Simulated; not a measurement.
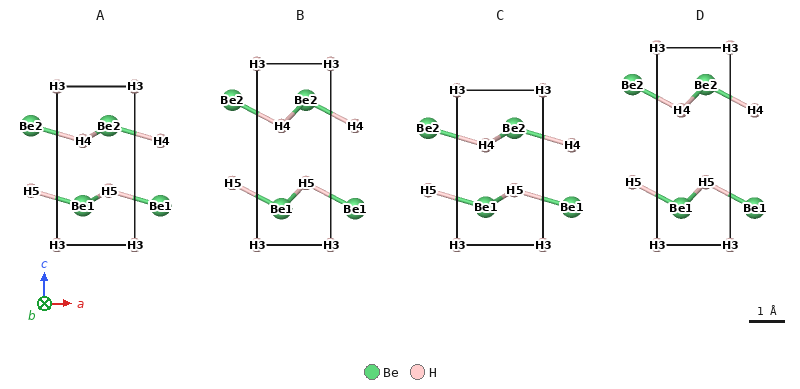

4 geometries from one relaxation of solid Be$_{2}$H$_{3}$ (built on the A-type sesquioxide_164 type) (coarse preliminary run), in shuffled order. A ball-and-stick model of the cell of the calculation, seen along the b axis.

Case: A-type sesquioxide type (P-3m1, No. 164).

Method: DFT PBE, scalar-relativistic, plane waves, PAW. Set-up: plane-wave cutoff 420 eV; k-point mesh 6 × 6 × 4; occupations gaussian; smearing width 0.1 eV; no spin polarisation; cell and atoms relaxed; force threshold 0.04 eV/Å; at most 70 steps.

Order the frames from highest to lowest energy.

C, A, B, D. They are steps 0, 2, 5, 12, at +0.769 eV per cell of the calculation, +0.317 eV per cell of the calculation, +55.5 meV per cell of the calculation relative to the last. After 9 accepted moves (12 points after the start) the energy has fallen by 0.769 eV per cell of the calculation. Largest force component: 0.3 eV/Å at the start, 0.022 eV/Å at the end. Pressure: −12.56 GPa at the start and −0.08 GPa at the end. The line search rejected the trial step at point 7 of the run, counted from 0. At 2 points the geometry stayed and the basis and grid were re-selected for the new cell (energy shift of 17.5 meV per cell of the calculation at most each time). The largest moves relative to the cell, 0.33 Å, are those of Be1 and Be2. Be1 goes along −c. Largest moves by element: Be 0.33 Å, H 0.21 Å. Cell: a = b 2.893 → 2.463 Å (−14.9 %), c 4.501 → 5.747 Å (+27.7 %). Volume −7.5 %. Near-neighbour distances that change, for instance: Be1–H5 1.742 → 1.609 Å. The space group stays P-3m1 (No. 164). Cost: 5.1 s on 1 thread of Intel(R) Xeon(R) 6975P-C (Granite Rapids), with other jobs on the host, peak memory 0.33 GiB.
